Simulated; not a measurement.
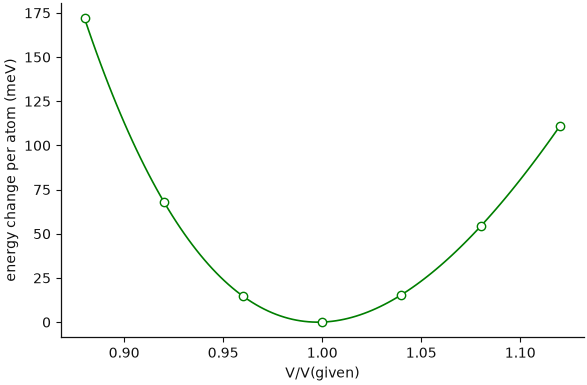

The plot gives the computed energy change per atom against V/V(given).

How it was computed, with an electronic-structure code: plane-wave DFT, scalar-relativistic PAW made under PBE with cores redone for the functional, no dispersion; the given relaxed cell is scaled uniformly, energy at zero smearing counts from the unscaled cell, pressure at the given Fermi-Dirac smearing is positive in compression. Level: r2SCAN, no spin polarisation.

Question: For which of these solids was it computed?
A. Ca, P6_3/mmc (No. 194), 43.3 Å³/atom
B. K, Fd-3m (No. 227), 114.7 Å³/atom
C. Os, Fd-3m (No. 227), 21.0 Å³/atom
D. Pt, Fd-3m (No. 227), 23.4 Å³/atom

Answer: D, Pt: energy change per atom from 0 meV to 172 meV, V0 23.4 Å³/atom, B0 129 GPa. The others give: Ca, energy change per atom from 0.00 meV to 41.13 meV, V0 43.3 Å³/atom, B0 17.8 GPa; K, energy change per atom from −0.11 meV to 5.68 meV, V0 111.8 Å³/atom, B0 0.798 GPa; Os, energy change per atom from 0 meV to 263 meV, V0 21 Å³/atom, B0 221 GPa.

Cost: 28 timed runs behind this (r2SCAN equation of state; inputs of 2 to 4 atoms) needed 7.7 to 35 s of wall time each (median 15 s), on one thread of Intel Xeon Platinum 8259CL (Skylake/Cascade Lake). The hosts were shared, so the times are rough. The program was a development build.
